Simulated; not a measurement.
**Run report: MoS₂, Wannier-function calculation**

- system: MoS₂ (3 atoms in the cell)
- method: maximally localised Wannier functions of PBE bands, plane waves, PAW, no spin polarisation

The structure was built on a prototype by a generator. The geometry comes from this level: r2scan-rvv10. It belongs to a series of runs on one base structure; here: anion s p. Figures and captions count atoms from 1; the log counts them from 0 in places.

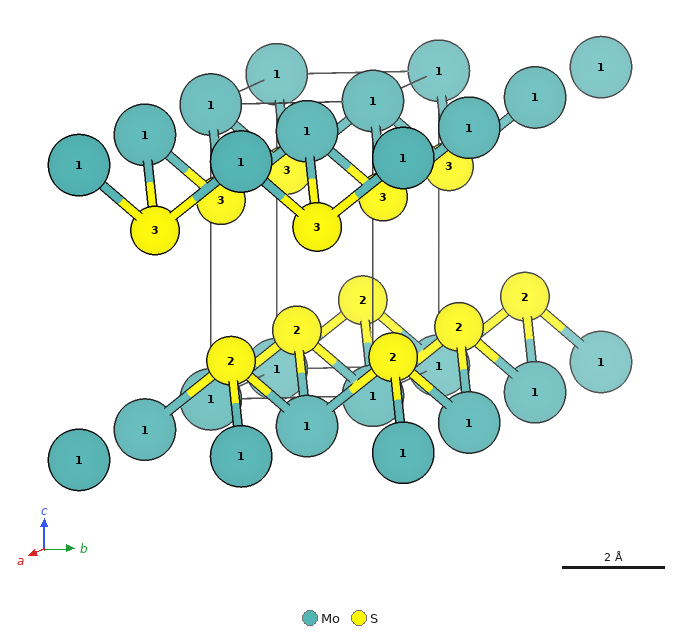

Fig. 1: The input geometry (ball-and-stick view of the cell of the calculation, repeated 3 × 2 × 1, seen slightly off an axis; atoms are numbered from 1 in the order of the input). An atom can appear more than once, as a periodic image. Near neighbours in the periodic cell (some may lie outside the picture): Mo has 6 S at 2.42 Å; S has 3 Mo at 2.42 Å.

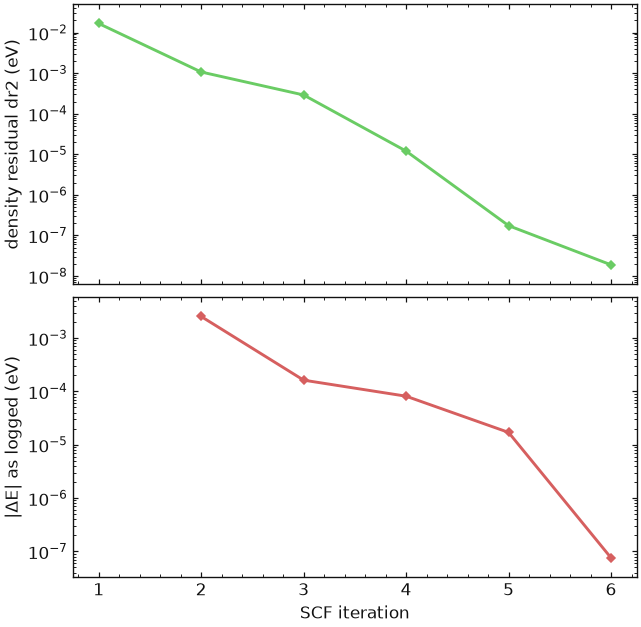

Fig. 2: Convergence of the self-consistent field: density residual dr2 and size of the energy change against the SCF iteration. The residual falls at every step.

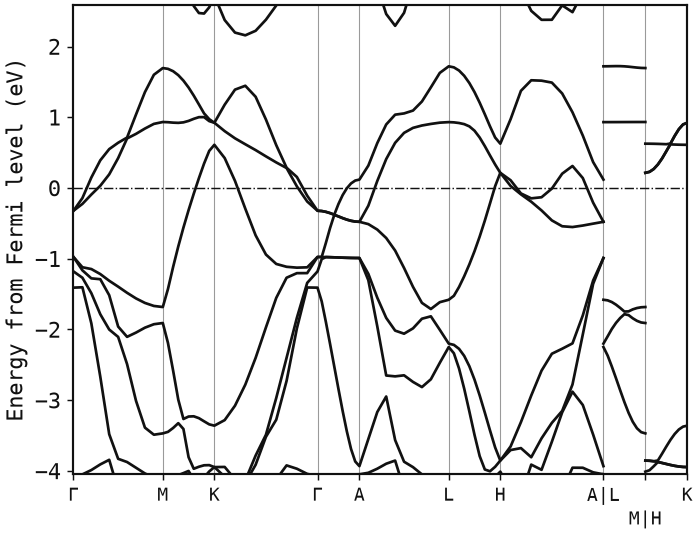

Fig. 3: Band structure along Γ–M–K–Γ–A–L–H–A|L–M|H–K, with energies from the Fermi level. Bands cross the Fermi level: a metal at this level of theory.

These pictures come from the run below.

### Input file
```yaml
crystal:
  lattice:
    - [3.2202374489, 0.0, 0.0]
    - [-1.6101187245, 2.788807437, 0.0]
    - [0.0, 0.0, 5.945026834]
  atoms:
    - { symbol: Mo, position: [0.0, 0.0, 0.0] }
    - { symbol: S, position: [0.3333333333, 0.6666666667, 0.2600310814] }
    - { symbol: S, position: [0.6666666667, 0.3333333333, 0.7399689186] }
kpoints:
  mp_grid: { grid: [9, 9, 4] }
  band_path:
    path:
      - [[0.0, 0.0, 0.0], [0.5, 5.974875388668e-17, 1.041579192494e-17], [0.3333333333333, 0.3333333333333, 8.927821649954e-18], [0.0, 0.0, 0.0], [1.394205189009e-34, -9.444961562572e-35, 0.5], [0.5, 5.941967697765e-17, 0.5], [0.3333333333333, 0.3333333333333, 0.5], [1.394205189009e-34, -9.444961562572e-35, 0.5]]
      - [[0.5, 5.941967697765e-17, 0.5], [0.5, 5.974875388668e-17, 1.041579192494e-17]]
      - [[0.3333333333333, 0.3333333333333, 0.5], [0.3333333333333, 0.3333333333333, 8.927821649954e-18]]
    npoints: 10
hamiltonian:
  xc: pbe
scf:
  occupations: { method: fermi_dirac, width: 0.02 }
  n_extra_bands: 6
output:
  forces: false
  stress: false
  eigenvalues: true
  wannier:
    kmesh: [6, 6, 4]
    projections: [{ species: S, l: s, shell: 3 }, { species: S, l: p, shell: 3 }]
    minimise: true
    write_hr: true
    conv_tol: 1.0e-08
    max_iter: 3000
```

### File wannier.win
```
! dft wannier90 interface
! projections by site (counted from 0) and shell: 1 3S, 2 3S, 1 3P, 2 3P
! states of the run's bands (counted from 1): 5-6, combinations of 7-15
! their least projectability: 0.5217
num_bands = 8
num_wann  = 8
num_iter  = 2000
conv_tol = 1e-8
conv_window = 5
guiding_centres = true
write_hr = true

begin unit_cell_cart
Ang
       3.2202374489199803   2.8867632541191397e-11                      0.0
        -1.61011872448499       2.7888074369682627                      0.0
                      0.0                      0.0              5.945026834
end unit_cell_cart

begin atoms_frac
Mo                       0.0                      0.0                      0.0
S         0.3333333333333333       0.6666666666666666             0.2600310814
S         0.6666666666666666       0.3333333333333333             0.7399689186
end atoms_frac

mp_grid = 6 6 4
```

Run as:
```bash
dft run input.yaml --threads 4 --pin off --max-ram 3686MiB --backend cpu --events-out ev --progress --plain --runs-dir out
```

### What the program printed
```
scf.n_extra_bands = 6 over 13 filled bands (N_el = 26.0): the run solves 19 bands
Engine: dft, aarch64-unknown-linux-gnu
Pseudopotentials: kind: paw
Pseudopotential: Mo, paw, valence charge 14, recommended cutoff 420 eV (normal), Mo.paw
Pseudopotential: S, paw, valence charge 6, recommended cutoff 420 eV (normal), S.paw
Functional definition: PBE
  parameter kappa = 0.804
  parameter beta = 0.06672455060314922
  exchange = pbe_x(kappa = kappa, mu = beta*pi^2/3)
  correlation = pbe_c(beta = beta)
Crystal: 3 atoms, lattice volume = 53.390 Å³
Basis set: ecut = 420 eV, 1063 PW (Γ)
Bands: 19, of which v1, the nominal top of the filled ones, is band 13 counted from 1 (12 counted from 0)
Symmetry: 12 space group operations
Space group: P-3m1 (ITA 164), of the structure as read, at distance tolerance 3.8e-5 Å
k-points: 43 of 324
Non-local potential: Mo, projectors of the file, l = 0: 3, l = 1: 2, l = 2: 2, l = 3: 1
Non-local potential: S, projectors of the file, l = 0: 2, l = 1: 2, l = 2: 2
PAW form: soft (Blöchl's): semilocal exchange-correlation on the pseudo side does not see the compensation charge
PAW one-centre angular grid: Mo, 590 points (default); XC on 64 Gauss nodes
PAW one-centre angular grid: S, 110 points (default); XC on 64 Gauss nodes
Initial density: superposition of atomic densities (neutral atoms: chi_scale 0, normalization atom), corrected by the library's trained network
Initial wavefunctions: pseudopotential atomic-orbital guess
Functional: x = pbe(κ = 0.804, μ = 0.2195149727645171), c = pbe(β = 0.06672455060314922)
SCF iter   1: F=—  HF=-6761.950012 eV  |F-HF|=—  |Δ(HF+E_count)|=         —  Δρ=5.15e-3  dr2=1.68e-2  ethr=1.77e-3  ⟨swp⟩=6.1  Hψ=4608  notcnv=0
preconditioner: auto → none  [insulator: Δε(μ)=0.101 eV  Ē_g=9.564 eV  σ=0.020 eV  W_gap=0.83  n_scr=10 (ndim 8)  ℏωp=21.6 eV  f_vac=0.008  D(μ)=0.66/eV (n_scr^D=2)  ε∞_Penn≈6.1]
SCF iter   2: F=—  HF=-6761.947484 eV  |F-HF|=—  |Δ(HF+E_count)|=   2.53e-3  Δρ=1.78e-3  dr2=1.07e-3  ethr=6.46e-5  ⟨swp⟩=2.6  Hψ=1593  notcnv=0  defer=52
SCF iter   3: F=—  HF=-6761.947646 eV  |F-HF|=—  |Δ(HF+E_count)|=   1.62e-4  Δρ=7.32e-4  dr2=2.90e-4  ethr=4.10e-6  ⟨swp⟩=2.0  Hψ=1109  notcnv=0  defer=52
SCF iter   4: F=—  HF=-6761.947727 eV  |F-HF|=—  |Δ(HF+E_count)|=   8.11e-5  Δρ=2.20e-4  dr2=1.20e-5  ethr=1.12e-6  ⟨swp⟩=2.3  Hψ=1045  notcnv=0  defer=52
SCF iter   5: F=—  HF=-6761.947744 eV  |F-HF|=—  |Δ(HF+E_count)|=   1.70e-5  Δρ=1.70e-5  dr2=1.74e-7  ethr=4.62e-8  ⟨swp⟩=2.0  Hψ=1095  notcnv=0  defer=52
SCF iter   6: F=-6761.947745 eV  HF=-6761.947745 eV  |F-HF|=1.59e-8  |Δ(HF+E_count)|=   7.58e-8  Δρ=3.50e-6  dr2=1.88e-8  ethr=3.85e-10  ⟨swp⟩=6.5  Hψ=2609  notcnv=0
SCF 1 converged in 6 iterations: F = -6761.947745 eV  dr2 = 1.88e-8
  greatest PAW one-centre occupation: 0.998 electrons in one spin orbital (limit 2), on the Mo atom at site 0 (counted from 0), in its partial waves of l = 0
NSCF: frozen V_eff on 93 k-points
NSCF: frozen V_eff on 27 k-points
the Wannier pass solved 27 of the 144 points of its mesh, and has the states at the others by symmetry: states obtained by the crystal's operations at points that were solved too leave a residual of 3.74e-13 eV (read by the count's bands and the next), within 1.11e-5 eV
NSCF: frozen V_eff on 27 k-points
the Wannier pass solved 27 of the 144 points of its mesh, and has the states at the others by symmetry: states obtained by the crystal's operations at points that were solved too leave a residual of 2.43e-13 eV (read by the count's bands and the next), within 1.11e-5 eV
SCF converged after 6 iterations
Free energy (F): -6761.947745 eV
Harris-Foulkes:  -6761.947745 eV  (|F-HF|=1.59e-8)
Internal energy: -6761.946680 eV  (E = F + TS)
E sigma→0 (E₀):  -6761.947212 eV
Entropy (-TS):   -0.001064 eV (-0.355 meV/atom)
Fermi energy:    11.176070 eV
--- Per-component energies (eV) ---
  E_band       = -153.672151
  E_kinetic    = 655.195114
  E_local      = -1842.690077  (includes V_loc(G=0)·N_el)
  E_nonlocal   = 199.532145
  E_hartree    = 695.986569
  E_xc         = -377.958789
  E_vxc        = -404.291312  (∫ρ·V_xc dr)
  E_paw        = -4401.574142  (= ΣΔE_a)
  E_vpaw       = -153.396189  (= ΣTr[D̂ρ^β])
  E_aug_tail   = 0.000044  (compensation charges beyond the density's cutoff)
  E_ewald      = -1690.437544
  E_smearing   = -0.001064  (= −TS)
  E_closure    = -0.000000  (closes the sum)
  Σ components = -6761.947745   (vs F -6761.947745, Δ=0.00e0)
--- Band table (eV; the first three rows and the last of 43) ---
  k-point 0: bands = ["-50.6316", "-24.6716", "-24.6252", "-24.6252", "-3.8481", "-2.1603", "4.2003", "7.1049", "7.1049", "9.7674", "9.9965", "10.2011", "10.2011", "10.8548", "10.8548", "14.2252", "14.2252", "17.0682", "17.7265"]
  k-point 1: bands = ["-50.6316", "-24.6717", "-24.6252", "-24.6252", "-3.6990", "-2.4185", "4.7044", "7.1164", "7.1164", "8.3338", "10.1935", "10.1935", "10.7744", "10.7744", "10.9501", "14.3927", "14.3927", "17.1122", "18.3902"]
  k-point 2: bands = ["-50.6316", "-24.6718", "-24.6252", "-24.6252", "-3.4672", "-2.7516", "5.4636", "7.1281", "7.1281", "7.2438", "10.1863", "10.1863", "10.6983", "10.6983", "11.2950", "14.5622", "14.5622", "17.2925", "18.9607"]
  k-point 42: bands = ["-50.5953", "-24.8558", "-24.8558", "-24.5962", "-1.6529", "-1.6529", "5.5264", "5.5264", "6.0060", "7.1659", "7.3223", "7.3223", "11.3909", "11.3909", "11.8029", "14.9745", "14.9745", "18.8674", "18.9167"]
Wannier search: line search 1 of at most 3000: gauge-dependent spread (as the search counts it) 3.8917968 Å², largest recent change 8.1e-1 Å² and fall left 6.6e-2 Å² against conv_tol 1.0e-8 Å², 0 stops escaped
```

### File wannier.spreads.toml
```
omega_i_ang2 = 12.124161656990168
omega_d_ang2 = 0.028651711345742018
omega_od_ang2 = 1.871375032184154
omega_total_ang2 = 14.024188400520064
least_projectability = 0.5216906873182696
b_vectors_match_mmn = true
n_iter = 29
converged = true
rejected_fitted_steps = 0

[[wannier]]
r = [-0.000000005231375139003616, 1.8592049556206953, 1.8936644583238897]
spread = 1.6597585388181706

[[wannier]]
r = [1.6101187415544418, 0.9296024852645534, 4.051362376206637]
spread = 1.6597585410112004

[[wannier]]
r = [1.118098979562492, 0.6455347518061147, 4.879367436339573]
spread = 1.784111881676381

[[wannier]]
r = [0.4920197366216927, 2.143272689178997, 1.0656593870396804]
spread = 1.7841118857940792

[[wannier]]
r = [-0.49201973666486054, 2.1432726827596333, 1.0656593790122701]
spread = 1.784111886740038

[[wannier]]
r = [1.610118722478943, 1.4977379315979664, 4.879367457141951]
spread = 1.7841118880592894

[[wannier]]
r = [0.0000000050756492715885265, 1.2910695044085692, 1.0656593801737473]
spread = 1.784111888294993

[[wannier]]
r = [2.102138453531617, 0.64553474721344, 4.879367461705983]
spread = 1.7841118901264643

[[curvature_check]]
after_line_search = 15
omega_tilde_before_ang2 = 2.5096256396836663
krylov_steps = 42
lowest_ritz_value_ang2 = -1.2566138223638466
residual_ang2 = 1.520479965410998e-17
settled = true
first_negative_step = 3
curvature_along_ang2 = -1.2453018469597894
angle_rad = 0.792937093993656
omega_tilde_after_ang2 = 2.1362884289990376
outcome = "escaped"

[[curvature_check]]
after_line_search = 29
omega_tilde_before_ang2 = 1.900026743529896
krylov_steps = 27
lowest_ritz_value_ang2 = 0.742523881200555
residual_ang2 = 5.430743089232018e-9
settled = true
outcome = "no-negative-curvature"
```

### Summary

```tsv
quantity	value
outcome	converged
space group (tolerance 0.01 Å)	P-3m1 (164)
electrons treated	26
free energy	−6761.9477 eV
total spread of the Wannier functions	14.024 Å²
Fermi energy	11.176 eV
band gap	none (metallic)
hardware	4 threads of Arm Neoverse V2, 24 GiB of memory available, shared host
wall time	4.1 s (CPU time 12 s)
peak memory	0.34 GiB
```
